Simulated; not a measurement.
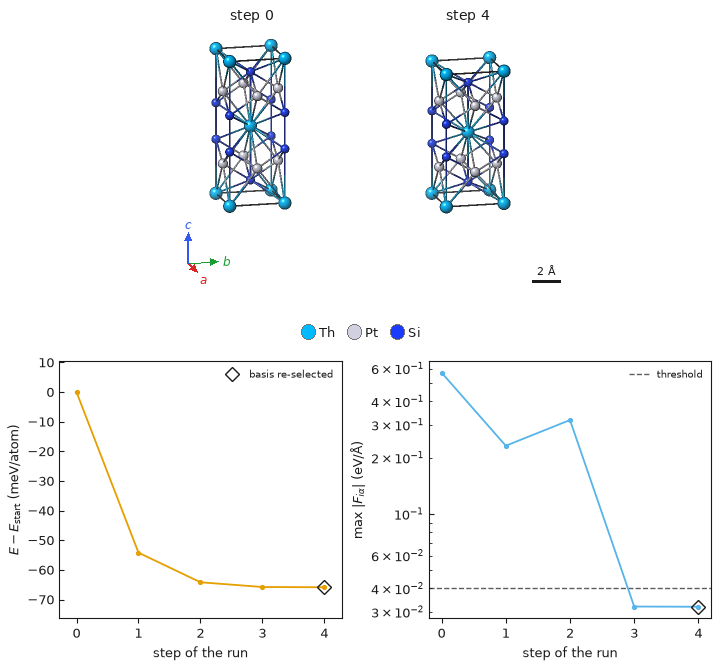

First and last geometry of a relaxation of a crystal of ThSi2Pt2 (built on the ThCr2Si2 type) (coarse preliminary run), with the history of the run. The picture is a ball-and-stick view of the conventional cell (2 times the calculation's cell), seen slightly off an axis. Lengths and directions refer to the drawn axes.

Theory: DFT PBE, scalar-relativistic, plane waves, PAW.

Input
```yaml
crystal:
  lattice:
    - [-2.1014602232, 2.1014602232, 5.5033290001]
    - [2.1014602232, -2.1014602232, 5.5033290001]
    - [2.1014602232, 2.1014602232, -5.5033290001]
  atoms:
    - { symbol: Th, position: [0.0, 0.0, 0.0] }
    - { symbol: Pt, position: [0.75, 0.25, 0.5] }
    - { symbol: Pt, position: [0.25, 0.75, 0.5] }
    - { symbol: Si, position: [0.374, 0.374, 0.0] }
    - { symbol: Si, position: [0.626, 0.626, 0.0] }
basis:
  ecutwfc: 420
  ecutrho_ratio: 4
kpoints:
  mp_grid: { grid: [6, 6, 6] }
hamiltonian:
  xc: pbe
scf:
  occupations: { method: gaussian, width: 0.05 }
output:
  forces: true
  stress: true
  eigenvalues: true
relax:
  f_tol: 0.04
  max_steps: 40
  cell: { stress_tol: 0.4, fix: [volume] }
```

Command:
```bash
dft run input.yaml --threads 8 --pin off --max-ram 12288MiB --backend cpu --events-out ev --progress --plain --runs-dir out
```

**What do the curves and the structures tell?**

It converged. Over 3 accepted moves (4 points after the start) the energy falls by 65.8 meV per atom. The largest force component goes from 0.57 to 0.032 eV/Å. The pressure goes from −8.03 to −8.93 GPa. At 1 point the geometry stayed and the basis and grid were re-selected for the new cell (energy shift of 0.1 meV per atom at most each time). The largest moves relative to the cell, 0.025 Å, are those of Si4 and Si5. Si4 goes along +c. Th and Pt stay in place. The drawn cell changes at constant volume: a = b 4.203 → 4.395 Å (+4.6 %), c 11.007 → 10.064 Å (−8.6 %). Among the contacts that change: Th1–Si4 4.116 → 3.788 Å, Si4–Si5 2.774 → 2.487 Å, Th1–Pt2 3.462 → 3.341 Å, Th1–Si4 (another image) 3.280 → 3.348 Å. The space group stays I4/mmm (No. 139). The run took 6.9 s on 8 threads of AMD EPYC 7R43 64-Core Processor (Zen 3), with other jobs on the host, peak memory 0.64 GiB.
